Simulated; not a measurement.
System: Mg (space group Fm-3m).

How it was computed, with an electronic-structure code: plane-wave DFT, scalar-relativistic PAW made under PBE with cores redone for the functional, no dispersion; the given relaxed cell is scaled uniformly, energy at zero smearing counts from the unscaled cell, pressure at the given Fermi-Dirac smearing is positive in compression. All runs: no spin polarisation.

```tsv
setting	value
smearing width	0.1 eV
k mesh	14×14×14
```

Settings that differ: r2SCAN: wave cutoff 500 eV; PBE: wave cutoff 420 eV; V(given) differs: r2SCAN 22.71 Å³/atom, PBE 23.16 Å³/atom.

Describe the result: the pressure against V/V(given), with one curve for each functional. The cases: r2SCAN; PBE.

The fitted equilibrium volumes, smallest first, are r2SCAN 22.77, PBE 23.16 Å³/atom. The fitted bulk moduli, smallest first, are PBE 35.2, r2SCAN 38.5 GPa. For r2SCAN, the pressure falls from 6.45 GPa at V/V(given) 0.88 to −3.44 GPa at 1.12, and changes sign near 1.00. For PBE, the pressure falls from 5.80 GPa at V/V(given) 0.88 to −3.16 GPa at 1.12, and changes sign near 1.00.

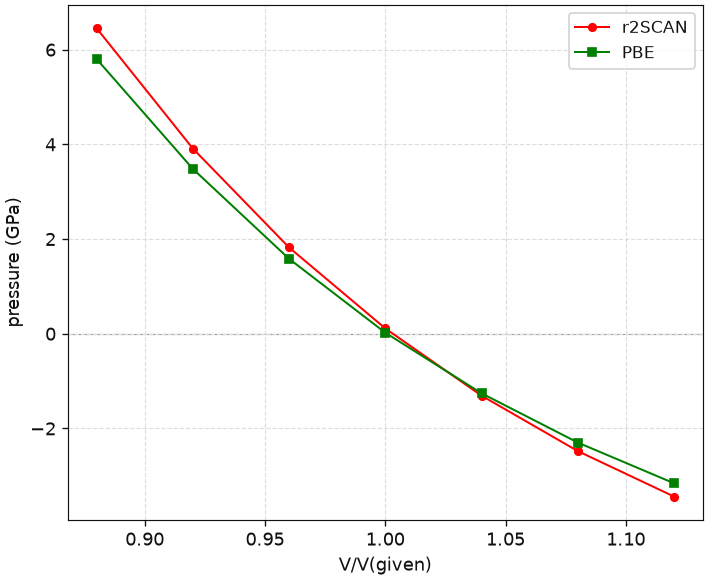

Wall times: PBE equation of state (7 runs), 1.6 to 3.1 s each; r2SCAN equation of state (7 runs), 3.2 to 5.3 s each. They ran on one thread of Intel Xeon Platinum 8259CL (Skylake/Cascade Lake). This isn't a like-for-like benchmark. The hosts were shared, and the program was a development build.
